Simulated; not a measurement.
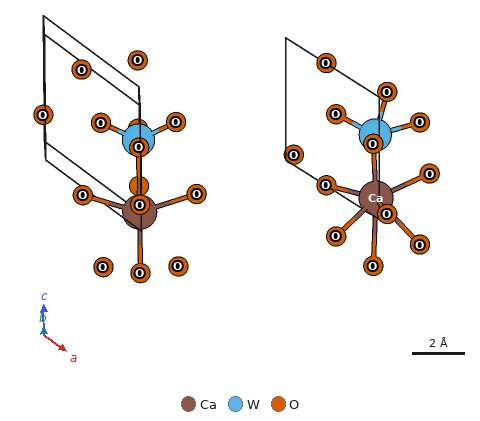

Two geometries of solid CaWO$_{4}$ (built on the WOF4-79 type type), drawn at one scale. One is the start of a relaxation, the other its converged end. The picture is a ball-and-stick view of the cell of the calculation, reduced to other axes, seen along the b axis. Lengths and directions refer to the drawn axes.

The calculation used DFT, PBEsol, plane waves, PAW. (plane-wave cutoff 420 eV; k-point mesh 6 × 6 × 6; occupations fermi dirac; smearing width 0.05 eV; no spin polarisation; cell and atoms relaxed; force threshold 0.01 eV/Å; at most 120 steps)

Which one is relaxed?

Answer. The left one is the relaxed one. Case: shaken. The atom that moves furthest relative to the cell is an O atom (1.33 Å along [−1 1 2]). By element the largest moves are O 1.33 Å, Ca 0.62 Å, W 0.44 Å. The drawn cell changes as follows: a 4.676 → 5.156 Å (+10.3 %), b 4.683 → 4.828 Å (+3.1 %), c 4.784 → 4.853 Å (+1.5 %), α 99.5° → 82.3°, β 114.6° → 122.2°, γ 113.9° → 122.1°; the volume changes by +6.2 %. Among the contacts that change: Ca–O 4.330 → 2.588 Å, Ca–O 2.640 → 4.051 Å, Ca–O 2.711 → 4.051 Å, O–W 3.090 → 1.784 Å. New bonds form: Ca–O (3.79 → 2.59 Å), Ca–O (4.33 → 2.59 Å), O–W (3.09 → 1.78 Å). Bonds break: Ca–O (2.64 → 4.05 Å), Ca–O (2.71 → 4.05 Å), O–W (1.91 → 3.08 Å). Bond angles that change, for instance: O–Ca–O 123.7° → 69.3°, O–Ca–O 76.5° → 129.3°, O–Ca–O 127.2° → 80.9°. Within 0.06 Å the space group is P1 at the start and I-42m at the end; at a tighter tolerance small leftover displacements or strains of the cell lower it. The energy falls by 6.408 eV per cell of the calculation in 21 accepted moves (24 points after the start). The largest force component goes from 7.5 to 0.00032 eV/Å. Pressure: 19.16 GPa at the start and 0.00 GPa at the end. At 3 points the geometry stayed and the basis and grid were re-selected for the new cell (energy shift of 0.139 eV per cell of the calculation at most each time).

The PBEsol relaxation behind this (6 atoms in its input) took 7.4 min on 2 threads of Arm Neoverse V1, with a peak memory of 0.51 GiB. Command: `dft run input.yaml --threads 2 --pin off --max-ram 2211MiB --backend cpu --events-out ev --progress --plain --runs-dir out`. The host was shared, so the time is rough. The program was a development build.
